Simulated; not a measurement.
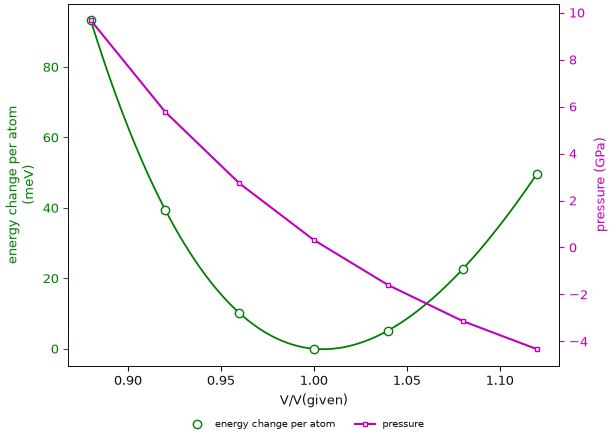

Plotted: energy change per atom and pressure against V/V(given) for Sn, space group Pm-3m (No. 221).

Cell as given: a = 3.052 Å, b = 3.052 Å, c = 3.052 Å, α = 90.00°, β = 90.00°, γ = 90.00°; 1 atom.

Computed with an electronic-structure code: plane-wave DFT, scalar-relativistic PAW made under PBE with cores redone for the functional, no dispersion; the given relaxed cell is scaled uniformly, energy at zero smearing counts from the unscaled cell, pressure at the given Fermi-Dirac smearing is positive in compression. Level: r2SCAN, no spin polarisation.

- wave cutoff: 500 eV
- smearing width: 0.1 eV
- k mesh: 12×12×12

V(given) is 28.43 Å³/atom.

The numbers behind the figure:

```csv
V/V(given),energy change per atom (meV),pressure (GPa)
0.88,93.27,9.68
0.92,39.48,5.78
0.96,10.20,2.73
1.00,0.00,0.32
1.04,5.19,-1.60
1.08,22.58,-3.13
1.12,49.63,-4.33
```

Timing: 7 timed runs behind this (r2SCAN equation of state) took 3.9 to 8.1 s of wall time each (median 6.6 s), on one thread of Intel Xeon Platinum 8259CL (Skylake/Cascade Lake). The hosts were shared, so the times are rough. The program was a development build.
